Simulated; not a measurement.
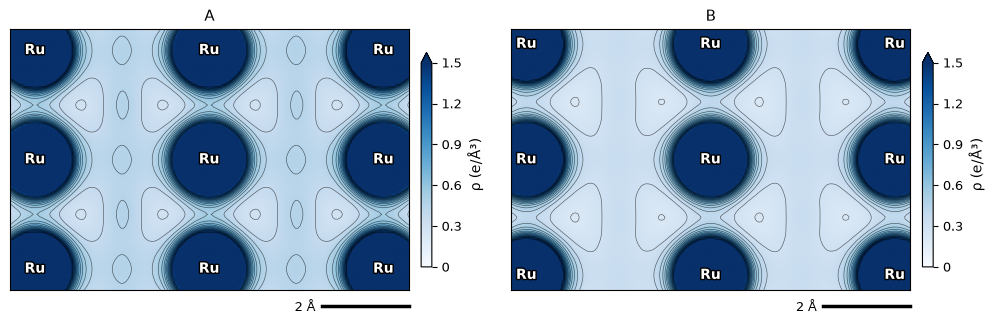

Ru. The valence electron density of two cells that differ in size, on the (100) plane of each (indices in the axes of the calculation cell), at one length scale and on one colour scale; one has 11.8 and the other 13.9 Å³ an atom.

The calculation used DFT, LDA (PW92), plane waves (420 eV) with PAW, scalar-relativistic.

Core electrons are frozen (PAW), and the valence fields are smoothed inside the atomic spheres.

The larger cell:

```
Ru
1.0
     4.25394    0.00000    0.00000
    -2.12697    3.68402    0.00000
     0.00000    0.00000    2.66896
Ru
3
Direct
  0.00000 0.00000 0.00000
  0.33333 0.66667 0.50000
  0.66667 0.33333 0.50000
```

The smaller cell: a = 4.024 Å, b = 4.024 Å, c = 2.524 Å, α = 90.00°, β = 90.00°, γ = 120.00°.

### Which panel shows the smaller cell, and what does the compression change?

Panel A is the smaller cell, by 15 % in volume. From the larger cell to the smaller, one Ru–Ru contact goes from 2.67 to 2.52 Å, and the density at its midpoint from 0.4 to 0.53 e/Å³; the pressure goes from −12 to 60 GPa.

Run times: of two timed runs behind this (inputs of 3 atoms), the shorter needed 3.9 s of wall time and the longer 4.5 s, on 2 threads (processor not recorded). The program was a development build.
